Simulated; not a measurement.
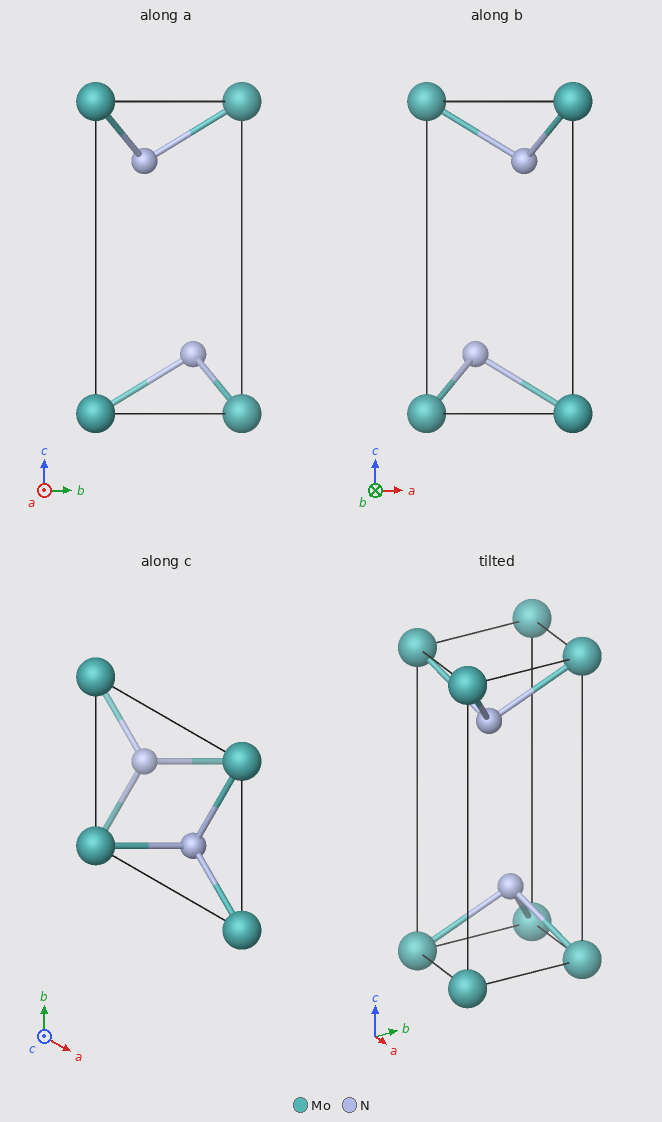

An orthographic ball-and-stick view of the structure, along the a axis, along the b axis, along the c axis and slightly off an axis. The parallelepiped is the conventional unit cell.

Lattice parameters: a = 2.9914 Å, b = 2.9914 Å, c = 5.5285 Å, α = 90.000°, β = 90.000°, γ = 120.000°.

**Write the structure as a CIF in P1 with every atom of the cell, with free fractional coordinates to two decimals.**

```cif
data_structure
_symmetry_space_group_name_H-M 'P 1'
_symmetry_Int_Tables_number 1
_cell_length_a 2.9914
_cell_length_b 2.9914
_cell_length_c 5.5285
_cell_angle_alpha 90.000
_cell_angle_beta 90.000
_cell_angle_gamma 120.000
_cell_volume 42.84
loop_
_atom_site_label
_atom_site_type_symbol
_atom_site_fract_x
_atom_site_fract_y
_atom_site_fract_z
_atom_site_occupancy
Mo1 Mo 0.00 0.00 0.00 1
N1 N 0.3333 0.6667 0.19 1
N2 N 0.6667 0.3333 0.81 1
```

The initial geometry was a structure type filled with these elements by a generator (whether the compound takes this form wasn't checked). The structure drawn was relaxed with DFT, PBE, PAW with the program's default frozen-core files, scalar-relativistic.

The run behind this (3 atoms in its input) took 3.7 min of wall time on one thread (processor not recorded). The program was a development build.
